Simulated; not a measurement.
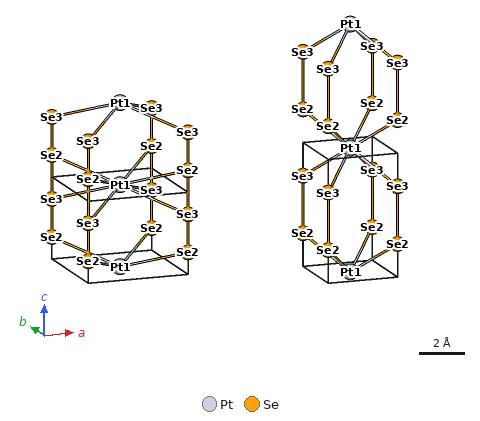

Two geometries of solid PtSe2 (a generated structure, set up in P4/mmm) (coarse preliminary run), drawn at one scale. One is the start of a relaxation, the other its converged end. The picture is a ball-and-stick view of the cell of the calculation, repeated 1 × 1 × 2 with one cell outlined, seen slightly off an axis.

Method: DFT PBE, scalar-relativistic, plane waves, PAW. (plane-wave cutoff 420 eV; k-point mesh 4 × 4 × 4; occupations gaussian; smearing width 0.1 eV; no spin polarisation; cell and atoms relaxed; force threshold 0.04 eV/Å; at most 70 steps)

Q: Which of the two is the end point?

A: The right one is the relaxed one. The atoms keep their places relative to the cell (all moves are under 0.005 Å). The drawn cell changes as follows: a = b 4.747 → 3.297 Å (−30.5 %), c 3.779 → 5.706 Å (+51.0 %); the volume changes by −27.1 %. Near-neighbour distances that change, for instance: Se2–Se2 4.747 → 3.297 Å, Se2–Se3 2.026 → 3.054 Å, Se2–Se3 (another image) 1.753 → 2.653 Å, Pt1–Se2 3.506 → 2.787 Å. Bonds break, among them: Se2–Se3 (2.03 → 3.05 Å). The space group stays P4/mmm (No. 123). After 19 accepted moves (21 points after the start) the energy has fallen by 3537 meV per atom. Largest force component: 15 eV/Å at the start, 0.0098 eV/Å at the end. The pressure goes from 36.23 to 0.17 GPa. At 2 points the geometry stayed and the basis and grid were re-selected for the new cell (energy shift of 91.3 meV per atom at most each time). Cost: 64 s on 1 thread of Arm Neoverse V1 (shared host), peak memory 0.36 GiB.

Limits of the set-up: the k-point mesh is coarse for a cell with partly filled bands.
